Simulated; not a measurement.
**Molecular dynamics of C2H6O (part 2 of 2)**

The same run, continued: C2H6O (disordered cell, 36 atoms in the cell); DFT PBE-D3(BJ), scalar-relativistic, plane waves, PAW, no spin polarisation; cutoff 420 eV, 1×1×1 k-mesh, Fermi–Dirac smearing of 0.02 eV. It belongs to a series of runs on one base structure; here: dynamics from the start.

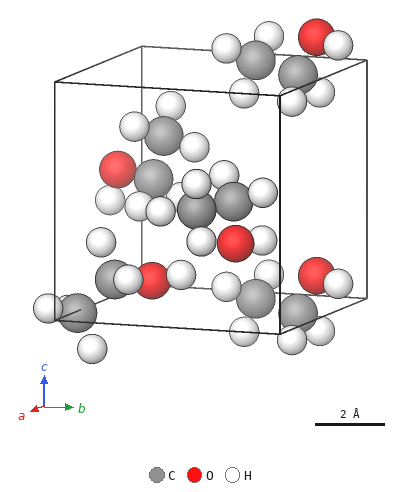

The geometry at step 180 of the log (spheres-only view of the cell of the calculation, seen slightly off an axis).

### Output, continued
```
--- Forces (eV/Å), atoms counted from 1 ---
  atom   1  C      0.98865564    -0.38191229    -0.59643299
  atom   2  C      1.53477807    -0.09225116     0.76031122
  atom   3  O      0.05866411     1.17388720     0.26339961
  atom   4  H     -0.61347655    -0.80268455    -0.68221643
  atom   5  H      0.37948117    -0.07809126    -0.47615335
  atom   6  H     -1.05539766    -0.14087632     0.41950353
  atom   7  H     -0.75954084     0.63012891    -0.02302743
  atom   8  H     -0.28131029     0.23275901    -0.15864995
  atom   9  H     -0.32980235    -0.46034955     0.44900916
  atom  10  C      0.44647643     0.46677546    -0.66750893
  atom  11  C     -0.17192084     1.11348113     0.78642243
  atom  12  O      0.93178185    -1.49489371    -0.07246848
  atom  13  H     -0.73430962     0.94829445    -0.13354202
  atom  14  H     -0.19549606     0.06978604    -0.06154843
  atom  15  H     -0.07056222    -0.43833067    -0.15237908
  atom  16  H      0.24544086    -0.24850287    -0.51135560
  atom  17  H      0.05058668    -0.68190345     0.02850890
  atom  18  H     -0.29942022     0.05447745     1.32094829
  atom  19  C     -0.26292859     0.39529969     0.66233448
  atom  20  C     -1.83504502     0.10934389     1.15119505
  atom  21  O      1.32425441     1.82529935    -0.12028245
  atom  22  H     -0.19819030    -0.94124226    -0.83762588
  atom  23  H      0.17687310    -0.21191431     0.20697847
  atom  24  H      1.03797501    -0.62933519    -0.74359853
  atom  25  H      0.12273333    -0.53313270    -1.04945939
  atom  26  H     -0.24515861    -0.18221264     0.64374896
  atom  27  H     -0.04021890    -0.07814924    -0.17919951
  atom  28  C     -0.57973243     1.26117705     1.81201210
  atom  29  C      0.78161992     0.05260048    -1.41671264
  atom  30  O     -0.76714956     0.75523815    -0.39253778
  atom  31  H     -0.10381044    -1.25332739    -0.02812070
  atom  32  H     -1.11649919    -0.20952435     1.03649517
  atom  33  H      0.37440038    -0.11888342     0.50564013
  atom  34  H      0.41211264    -0.50120200    -0.64853552
  atom  35  H     -0.46239344    -0.21383768    -0.72936248
  atom  36  H      1.25655756     0.60397256    -0.36576381
  max |Σ_I F_I| component: 3.62e-5 eV/Å
--- MD trajectory: 300 steps, t = 0.0 → 150.0 fs ---
  final state: T = 323.3 K   F+E_penalty+E_count = -4662.18222876 eV   E_kin = 1.504304 eV
```

### Trajectory as extended XYZ (Å, eV, eV/Å), 6 of the 301 frames kept, from step=0 to step=300
```
36
Lattice="7.0419 0.0000 0.0000 0.0000 7.0419 0.0000 0.0000 0.0000 7.0419" Properties=species:S:1:pos:R:3:forces:R:3 step=0 time_fs=0.0 energy=-4663.26182 temperature=388.9
C     4.2148    0.1516    6.2677   -0.0022   0.0691   0.0926
C     4.2350    1.0368    7.5091    0.0342  -0.0124  -0.1012
O     3.0056    1.7667    7.5792    0.0277  -0.0034   0.0680
H     3.0774    2.4494    8.2832   -0.0109  -0.0416  -0.0720
H     4.3686    0.4118    8.4151    0.0004  -0.0004  -0.0198
H     5.0984    1.7278    7.4557   -0.1020  -0.0614   0.0443
H     5.1244   -0.4617    6.2186   -0.0096   0.0170   0.0286
H     3.3460   -0.5213    6.2779    0.0794   0.0384  -0.0022
H     4.1617    0.7610    5.3518   -0.0056  -0.0109   0.0563
C     5.0899    3.4984    3.5471   -0.0141   0.0009   0.0202
C     3.8687    4.3898    3.5660   -0.0118  -0.0351  -0.0599
O     2.9931    3.9962    2.4887   -0.0964   0.1111   0.0035
H     2.2498    4.6295    2.4775    0.1049  -0.0891   0.0091
H     3.3367    4.3021    4.5267   -0.0122   0.0012   0.0335
H     4.1655    5.4449    3.4370    0.0064   0.0150   0.0039
H     5.7932    3.8052    4.3311   -0.0160  -0.0102  -0.0123
H     4.8154    2.4478    3.7201   -0.0022   0.0066  -0.0130
H     5.6025    3.5702    2.5795    0.0026  -0.0036  -0.0031
C     0.9107    1.3869    4.5149   -0.0073  -0.0835  -0.0655
C     0.8071    0.5708    3.2382    0.0159  -0.0214   0.1488
O     0.5903   -0.8192    3.5545   -0.0129   0.0091  -0.2907
H     0.4042   -1.2246    2.6727    0.0541   0.1217   0.1901
H    -0.0356    0.9449    2.6280    0.0497   0.0011   0.0299
H     1.7291    0.6934    2.6378   -0.0441  -0.0162   0.0544
H     1.0626    2.4469    4.2597   -0.0243  -0.1152   0.0476
H    -0.0165    1.2897    5.1010    0.0697   0.0214  -0.0478
H     1.7576    1.0691    5.1402   -0.0812   0.0039  -0.0680
C     0.1780    3.7156    0.0710    0.0373   0.0407  -0.0341
C     0.9733    4.9763   -0.1821   -0.0391   0.0050   0.0820
O     0.6133    5.9386    0.8375    0.1066   0.0171  -0.1412
H     1.0970    6.7678    0.6648   -0.0080  -0.0665   0.0144
H     2.0537    4.7551   -0.1164   -0.0552  -0.0050  -0.0147
H     0.7626    5.4009   -1.1806   -0.0124  -0.0049  -0.0026
H     0.4908    2.9317   -0.6272   -0.0524   0.0678   0.0526
H     0.3621    3.3365    1.0864    0.0003   0.0160  -0.0317
H    -0.9021    3.8940   -0.0466    0.0309   0.0178  -0.0004
36
Lattice="7.0419 0.0000 0.0000 0.0000 7.0419 0.0000 0.0000 0.0000 7.0419" Properties=species:S:1:pos:R:3:forces:R:3 step=60 time_fs=30.0 energy=-4662.10129 temperature=231.6
C     4.4350   -0.0590    6.5318   -1.4054   1.8299   0.9260
C     4.2611    0.9358    7.7658   -0.2762  -2.6972  -0.9763
O     3.1115    1.6880    7.4786   -0.4584  -0.5243  -0.6800
H     3.1418    2.5228    7.9269    0.0111   1.1896   0.9698
H     4.0488    0.2387    8.6405    0.6689   0.9769  -0.1787
H     5.1784    1.5140    7.8176    0.1813   0.3748   0.5617
H     5.4103   -0.4590    6.4574    1.1788  -0.4918   0.0257
H     3.6937   -0.8535    6.6455   -0.0124  -0.0636  -0.3343
H     4.2137    0.5931    5.6671    0.0546  -0.5002  -0.1350
C     5.1332    3.5358    3.4167    0.1391   0.3376  -0.2873
C     3.8448    4.3588    3.5683    1.0230   2.0382  -1.4145
O     3.0178    4.1269    2.4220    0.1178  -0.8088  -0.6158
H     2.4871    4.9121    2.2539   -0.4250   0.3367   0.0527
H     3.2401    4.1402    4.4361    0.0810  -0.2057   0.8504
H     4.0912    5.4935    3.5384   -0.1178  -1.4320   0.4993
H     5.8896    3.7799    4.1958   -0.4408  -0.1006  -0.2972
H     4.8756    2.4808    3.4810    0.0408  -0.4362   0.1868
H     5.6191    3.6572    2.3992   -0.6115   0.2292   0.9409
C     0.9702    1.2869    4.4638   -1.1116  -0.7685   0.7234
C     0.7593    0.5205    3.1921   -2.0340   0.9671  -1.0334
O     0.5402   -0.8446    3.4725   -0.5067  -1.2325  -0.2863
H     0.1631   -1.2960    2.6510    0.8474   1.0454   0.9351
H    -0.2093    0.9704    2.6830    1.6380  -0.6672   0.5137
H     1.6226    0.6787    2.5318    0.0458   0.0199  -0.2731
H     0.8508    2.3483    4.2868    0.1434   0.4111  -0.0049
H     0.1715    0.9518    5.1862    0.5874   0.4152  -0.3663
H     1.9346    1.0645    4.8898    0.5548   0.0405   0.3937
C     0.2897    3.7597    0.0723    0.1689   0.9281  -0.5621
C     0.7981    5.1698   -0.3523   -0.0076   0.0223   1.5282
O     0.6889    6.0705    0.9034   -0.5521  -2.3554  -2.0978
H     1.0814    6.9070    0.6815    0.4758   1.0274  -0.3239
H     1.8537    5.2104   -0.6653   -0.0476  -0.3539   0.2791
H     0.2492    5.5375   -1.2248   -0.3380   0.4841   0.1715
H     0.9276    2.9701   -0.3553   -0.2824   0.1151   0.0496
H     0.3355    3.6947    1.1559    0.2136  -0.1669   0.3128
H    -0.7746    3.6113   -0.2109    0.4559   0.0158  -0.0533
36
Lattice="7.0419 0.0000 0.0000 0.0000 7.0419 0.0000 0.0000 0.0000 7.0419" Properties=species:S:1:pos:R:3:forces:R:3 step=120 time_fs=60.0 energy=-4662.08311 temperature=307.6
C     4.5659   -0.1406    6.7400   -0.6738   1.2935   0.0558
C     4.3011    0.9053    7.8795    0.3635   0.0443  -0.2087
O     3.1345    1.6233    7.5346   -0.7330  -0.5615  -1.4057
H     2.8353    2.2909    8.1553    0.4924   0.5965   0.8201
H     4.1515    0.4852    8.8502   -0.1372  -1.0873   1.0564
H     5.1674    1.5934    8.0796   -0.2291  -0.2742  -0.7815
H     5.6245   -0.4348    6.7807   -0.3214   0.1855  -0.2884
H     3.9327   -1.0769    6.7398    0.3842   1.0262   0.2918
H     4.2891    0.5026    5.8334    0.7067  -1.1245   0.5380
C     5.0427    3.5349    3.3287    0.6176   0.6010   1.6313
C     3.6795    4.2102    3.4192    0.7712   0.4689   1.5943
O     3.0916    4.1268    2.1535   -1.7745   0.7263  -0.6578
H     2.2609    4.6803    2.2148    0.8783  -0.5685  -0.4535
H     2.9664    3.8263    4.2093    0.7537  -0.0787  -0.3999
H     3.9044    5.2699    3.7240   -0.3487  -0.3250  -0.3493
H     5.7115    3.8196    4.2038   -0.8476  -0.2515  -0.6393
H     5.0110    2.4478    3.3166   -0.0853  -0.2735  -0.2989
H     5.5605    3.9683    2.4710    0.0276  -0.2497  -0.3648
C     1.1581    1.1955    4.5596    1.1128  -0.8393  -0.5557
C     0.7433    0.5951    3.2246    1.8741  -1.4809   1.1264
O     0.4343   -0.7979    3.4414    0.0556  -0.8306  -2.1637
H     0.5120   -1.2217    2.4813   -0.5050   0.9779   2.0218
H    -0.0767    1.1597    2.8533   -1.1318   0.4992  -0.6384
H     1.5878    0.6409    2.5143   -0.0226   0.3281  -0.0449
H     1.3932    2.2199    4.3607   -0.0896   1.0637   0.2473
H     0.3445    1.0402    5.2246   -1.0193   0.3552   0.8774
H     2.0489    0.7715    5.0816   -0.3595  -0.0943  -0.7164
C     0.3467    3.8567   -0.1073   -1.2233  -1.2488  -0.4963
C     0.7360    5.2512   -0.4241    1.2436  -0.0616  -1.1111
O     0.8484    5.9239    0.8312    0.0716   0.4644   0.3176
H     1.2309    6.8226    0.7832    0.0226  -0.1871  -0.5073
H     1.7509    5.1904   -0.9703   -1.1984   0.4988   0.6786
H    -0.0115    5.7136   -1.0875    0.3466   0.2517  -0.0317
H     0.6101    3.1554   -0.9151    0.1207   0.2388   0.1965
H     0.8761    3.5762    0.7820    0.4213  -0.5692   0.6291
H    -0.7399    3.6669    0.0744    0.4361   0.4861   0.0309
36
Lattice="7.0419 0.0000 0.0000 0.0000 7.0419 0.0000 0.0000 0.0000 7.0419" Properties=species:S:1:pos:R:3:forces:R:3 step=180 time_fs=90.0 energy=-4662.08788 temperature=318.8
C     4.4900   -0.2736    6.8622    0.4018   1.7812  -1.1067
C     4.3153    0.8213    7.8905   -1.2669  -0.5519   2.3599
O     3.0718    1.5126    7.7078   -0.1699  -0.4023  -0.7034
H     3.1619    2.4525    7.9473    0.0938   0.1640   0.3814
H     4.2683    0.3786    8.9560    0.0531  -0.0813  -0.9928
H     5.0975    1.5501    8.0464    0.8267   0.2764  -0.7779
H     5.3809   -0.8448    7.0991    0.0974  -0.2511  -0.0523
H     3.6133   -0.9041    6.7869   -0.2353  -0.3146   0.2252
H     4.6135    0.2371    5.8505    0.0556  -0.6475   0.7725
C     5.0502    3.6723    3.1843   -0.9928  -1.9965   0.2160
C     3.6513    4.2857    3.2502    0.8976  -2.8797  -1.7187
O     3.0849    4.1268    1.9147   -0.4610   1.0671   0.4023
H     2.2298    4.6273    1.9088    0.5105  -0.2731  -0.2910
H     2.9953    3.7336    3.8978   -0.2836  -0.2695   0.9280
H     3.8025    5.2533    3.5895   -0.2960   2.5102   0.3123
H     5.6379    3.8910    4.0447    0.4390   0.3196   1.0372
H     5.0617    2.5457    3.0729   -0.3060   0.8889   0.1891
H     5.5984    4.0300    2.3513    0.4962   0.7420  -1.0970
C     1.2181    1.1615    4.6424   -0.5567   0.2219   0.0626
C     0.7981    0.6775    3.2822    2.5899  -1.6030  -0.5271
O     0.2965   -0.6314    3.4104   -0.8933  -0.9570  -0.8324
H     0.1607   -0.9251    2.4698    0.0608  -0.1875   0.7118
H     0.1692    1.2935    2.6872   -1.2344   1.1028  -0.1155
H     1.7257    0.5989    2.6080   -0.5028   0.3918   0.7604
H     1.4652    2.2164    4.4089    0.1798  -0.1552   0.9803
H     0.3619    1.0487    5.3923    0.9588   0.3973  -0.8357
H     2.0995    0.5829    5.0173   -0.5330   0.5832  -0.2403
C     0.2927    3.6818   -0.1581    1.3531   0.4353  -0.7486
C     0.6518    5.1384   -0.4503   -0.5250  -1.0045  -1.4884
O     0.8835    5.8120    0.7354   -0.3888   0.4269   1.8086
H     1.3309    6.6531    0.6108    0.3072   0.5876  -0.3171
H     1.5074    5.2821   -1.1030    0.5338  -0.3959  -0.3538
H    -0.1999    5.4948   -1.0767    0.1878   0.4956   0.5400
H     0.1775    3.2720   -1.1747   -0.5304  -0.2872   0.4142
H     1.1425    3.0907    0.2875   -0.9702   0.5196   0.0704
H    -0.6407    3.7323    0.4153    0.1034  -0.6536   0.0266
36
Lattice="7.0419 0.0000 0.0000 0.0000 7.0419 0.0000 0.0000 0.0000 7.0419" Properties=species:S:1:pos:R:3:forces:R:3 step=240 time_fs=120.0 energy=-4662.23377 temperature=355.6
C     4.4184   -0.3675    6.9476    0.7163  -0.1036   0.6334
C     4.2343    0.7868    7.9224   -0.2346  -1.7825   0.0099
O     3.0063    1.4161    7.6417    0.0580   0.6697  -0.0131
H     3.0434    2.2280    8.1956   -0.6122   0.3738  -0.2994
H     4.1313    0.3014    8.9031    0.4245   0.2167   0.5279
H     5.1125    1.4448    7.9121   -0.0452   0.2578   0.0078
H     5.2871   -0.9994    7.2592   -1.0856  -0.0763   0.2137
H     3.4620   -0.8741    6.7470    0.4655  -0.3092   0.3257
H     4.7784   -0.0036    6.0244    0.1959   0.7571  -1.6269
C     5.0197    3.6054    3.1058   -0.3710   0.6421  -1.4528
C     3.6495    4.3518    2.9881    1.0010   0.6739  -0.7473
O     3.0135    3.9984    1.7051    0.5223   0.5564   1.1692
H     2.4255    4.7624    1.4945   -0.1764  -0.4381  -0.2500
H     2.9934    4.0391    3.8219    0.0469   0.1531  -0.0851
H     3.8036    5.5033    3.0193   -0.1854  -1.6127   0.0894
H     5.4878    3.8076    4.0604    0.0914  -0.0218   0.4218
H     4.8547    2.5341    2.9531   -0.0508  -0.1727   0.3864
H     5.7670    3.8772    2.2909   -0.9734   0.1106   0.9159
C     1.2115    1.2436    4.7200   -0.6746   1.1086  -1.2472
C     0.7824    0.7039    3.3922    1.5644  -1.6292  -1.0722
O     0.0969   -0.5948    3.5027    0.4201   1.0627   1.3016
H     0.4014   -1.0018    2.7038    0.0140  -1.0358  -1.2272
H     0.1420    1.2531    2.7271   -0.3578   1.2689   0.0257
H     1.7534    0.5459    2.8129   -0.9002   0.0625   0.2386
H     1.6160    2.2620    4.6568    0.0035  -0.0002  -0.2164
H     0.3676    1.2900    5.3475   -1.1545   0.0108   1.2424
H     1.9618    0.6450    5.1433    1.0953  -1.0190   0.7163
C     0.1493    3.6722   -0.0947    1.7151   1.7179   0.0238
C     0.6464    5.0854   -0.4760   -0.2093  -0.5050  -0.2920
O     1.0111    5.7811    0.7034    0.1776   0.0420   1.3805
H     1.4919    6.5893    0.4820    0.0888   0.5302  -0.1468
H     1.5123    5.1299   -1.1422    0.0479  -0.4927  -0.3853
H    -0.1689    5.6138   -0.9668   -0.1684   0.2157  -0.2986
H    -0.1139    3.1972   -1.0265   -0.5737  -0.4774  -0.0004
H     0.9732    3.1533    0.4092   -0.1312  -0.3024  -0.1622
H    -0.6189    3.8665    0.6406   -0.7440  -0.4520  -0.1070
36
Lattice="7.0419 0.0000 0.0000 0.0000 7.0419 0.0000 0.0000 0.0000 7.0419" Properties=species:S:1:pos:R:3:forces:R:3 step=300 time_fs=150.0 energy=-4662.18223 temperature=323.3
C     4.3170   -0.4124    6.9890    0.9887  -0.3819  -0.5964
C     4.0939    0.7818    7.8854    1.5348  -0.0923   0.7603
O     2.9359    1.5134    7.5880    0.0587   1.1739   0.2634
H     3.0607    2.3988    8.0853   -0.6135  -0.8027  -0.6822
H     4.0433    0.4946    8.9716    0.3795  -0.0781  -0.4762
H     5.0614    1.3812    7.7316   -1.0554  -0.1409   0.4195
H     5.2783   -0.9343    7.2634   -0.7595   0.6301  -0.0230
H     3.5699   -1.2083    7.0285   -0.2813   0.2328  -0.1587
H     4.4780   -0.0274    5.9467   -0.3298  -0.4604   0.4490
C     4.8919    3.4959    3.1219    0.4465   0.4668  -0.6675
C     3.7243    4.4040    2.8537   -0.1719   1.1135   0.7864
O     2.9992    4.0107    1.7136    0.9318  -1.4949  -0.0725
H     2.3626    4.6742    1.4329   -0.7343   0.9483  -0.1335
H     3.0834    4.3758    3.7565   -0.1955   0.0698  -0.0615
H     4.0673    5.4665    2.7703   -0.0706  -0.4383  -0.1524
H     5.4349    3.9449    3.9783    0.2454  -0.2485  -0.5114
H     4.5076    2.5387    3.4461    0.0506  -0.6819   0.0285
H     5.5022    3.3901    2.1698   -0.2994   0.0545   1.3209
C     1.2526    1.1700    4.8329   -0.2629   0.3953   0.6623
C     0.9513    0.7261    3.4202   -1.8350   0.1093   1.1512
O     0.1520   -0.5537    3.5982    1.3243   1.8253  -0.1203
H     0.2848   -0.9159    2.7216   -0.1982  -0.9412  -0.8376
H     0.2981    1.4645    2.9015    0.1769  -0.2119   0.2070
H     1.8192    0.6111    2.8211    1.0380  -0.6293  -0.7436
H     1.5865    2.1981    5.1241    0.1227  -0.5331  -1.0495
H     0.2591    1.1155    5.2751   -0.2452  -0.1822   0.6437
H     1.9181    0.4855    5.3717   -0.0402  -0.0781  -0.1792
C     0.1075    3.5981   -0.0195   -0.5797   1.2612   1.8120
C     0.5997    5.0344   -0.3320    0.7816   0.0526  -1.4167
O     1.1662    5.7121    0.8468   -0.7672   0.7552  -0.3925
H     1.3397    6.6832    0.6479   -0.1038  -1.2533  -0.0281
H     1.4468    5.0060   -1.1267   -1.1165  -0.2095   1.0365
H    -0.1986    5.6364   -0.8241    0.3744  -0.1189   0.5056
H    -0.0318    3.0669   -0.9365    0.4121  -0.5012  -0.6485
H     0.8322    3.1418    0.6962   -0.4624  -0.2138  -0.7294
H    -0.9338    3.5233    0.4576    1.2566   0.6040  -0.3658
```

### Summary

| quantity | value |
| --- | --- |
| outcome | finished |
| mean temperature over the second half | 333 K |
| trajectory | 300 steps, 150 fs |
| ensemble | nvt_langevin |
| temperature in the input | 400.0 K |
| time step | 0.5 fs |
| electrons treated | 80 |
| potential energy (free energy of the electrons) (last step) | −4662.1822 eV |
| Fermi energy (last step) | 0.890 eV |
| largest force (length of the vector) (last step) | 2.283 eV/Å |
| hardware | 1 thread of Intel Xeon (Sapphire Rapids), 16 GiB of memory available, shared host |
| wall time | 6 min |
| peak memory | 0.47 GiB |

The input asks for low accuracy. The k-point mesh may be coarse for a cell of this size, so the results may not be converged. So short a trajectory is not equilibrated. The logged temperature at the start can lie below the typed one, since it is counted over all degrees of freedom.
